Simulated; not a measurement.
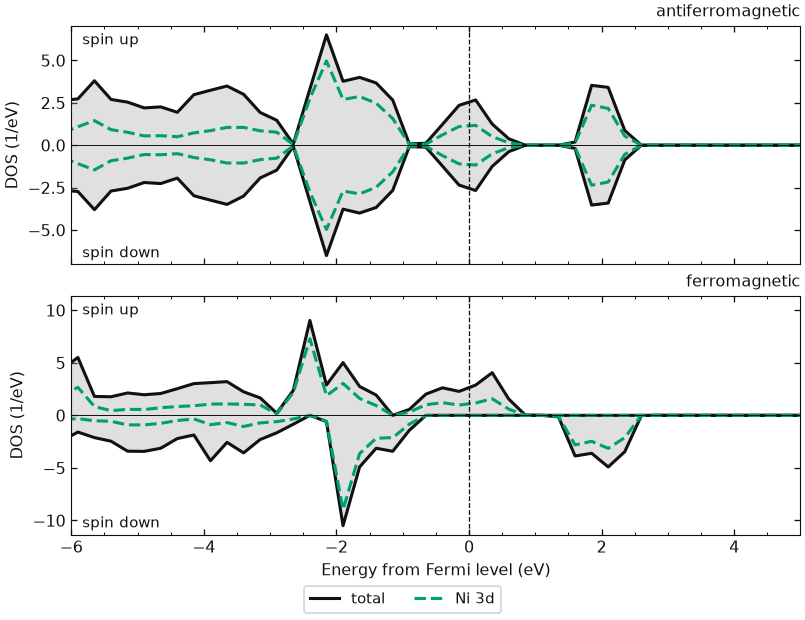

Spin-resolved densities of states of NiHO$_{2}$, space group R3m, 8 atoms in the cell, in two magnetic states on the same cell (spin down negative; each from its own Fermi level). Method: DFT with r2SCAN, PAW plane waves, spin-polarised, 6×5×4 k mesh, 500 eV cutoff.

**How does the magnetic order change the electronic structure?**

Antiferromagnetic: net moment 0.0 μB, local moments 2.3 μB in all, metal; ferromagnetic: net moment 2.0 μB, local moments 2.3 μB in all, half-metal.

**Which of these states is lowest in energy?**

The ferromagnetic one; the antiferromagnetic state lies 18 meV an atom higher. Other orders weren't compared here.

The structure was built from a prototype or by substitution, so it need not be a known phase. The atoms aren't at rest in this cell (largest force 0.7 eV/Å), so the relaxed material can differ.

Time and hardware: of two timed runs behind this (inputs of 8 atoms), the shorter took 2.4 min of wall time and the longer 2.6 min, on one thread (processor not recorded). The program was a development build.
